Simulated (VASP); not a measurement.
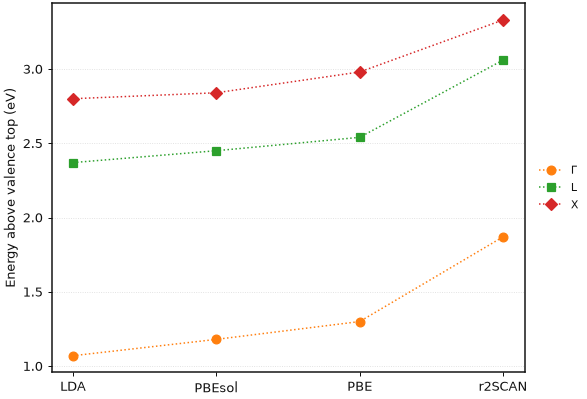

Lowest conduction level at each named k point, counted from the valence-band top at Γ, by several methods on one cell of zincblende ZnSe, space group F-43m (No. 216), 2 atoms in the primitive cell, relaxed with r2SCAN; cubic a = 5.665 Å. All runs are without spin-orbit coupling and carry no moments.

| method | program | Γ (eV) | L (eV) | X (eV) |
| --- | --- | --- | --- | --- |
| LDA | VASP | 1.07 | 2.37 | 2.80 |
| PBEsol | VASP | 1.18 | 2.45 | 2.84 |
| PBE | VASP | 1.30 | 2.54 | 2.98 |
| r2SCAN | VASP | 1.87 | 3.06 | 3.33 |

What does PBE0 give? It was run as: PBE0, VASP PAW recommended PBE set, 6×6×6 k mesh, 520 eV cutoff, Gaussian smearing of 0.01 eV (VASP 6.6.1).

Exact exchange opens the gap over the semilocal values shown, the highest of which is 1.87 eV (r2SCAN) at Γ. PBE0 gives 3.04 eV at Γ, 4.32 eV at L and 4.52 eV at X, which is +1.74 eV from PBE at Γ.

Does PBE0 shift these levels rigidly from PBE?

The shifts are +1.74 eV at Γ, +1.78 eV at L and +1.54 eV at X, and at points that aren't plotted +1.65 eV (W) and +1.66 eV (K): over the named points that both runs hold, a spread of 0.24 eV on a mean of 1.67 eV, so one shift describes them only roughly.

How do the methods rank at Γ?

From low to high: LDA 1.07, PBEsol 1.18, PBE 1.30, r2SCAN 1.87, PBE0 3.04 eV.

Settings. LDA: VASP PAW recommended LDA set, 8×8×8 k mesh, 520 eV cutoff, Gaussian smearing of 0.01 eV (VASP 6.6.1). PBEsol: VASP PAW recommended PBE set, 8×8×8 k mesh, 520 eV cutoff, Gaussian smearing of 0.01 eV (VASP). PBE: VASP PAW recommended PBE set, 8×8×8 k mesh, 520 eV cutoff, Fermi-Dirac smearing of 0.02 eV (VASP). r2SCAN: VASP PAW recommended PBE set, 8×8×8 k mesh, 520 eV cutoff, Gaussian smearing of 0.01 eV (VASP).

These are five of the 6 methods that were run on this cell. Spin-orbit coupling is left out, which matters for Se. LDA, GGA and most meta-GGA functionals understate gaps. PBEsol, r2SCAN and PBE0: the PAW data sets were made with another functional.

Wall-clock times with 2 atoms in the input: LDA single point, 25 s; PBEsol single point, 31 s; PBE single point, 32 s; r2SCAN single point, 2.3 min; PBE0 single point, 60 min. They ran on one MPI rank of Intel Xeon Platinum 8488C. Launch command: `mpirun -np 1 vasp_std`. The times give a sense of scale, and aren't a controlled comparison. The hosts were shared with other jobs.
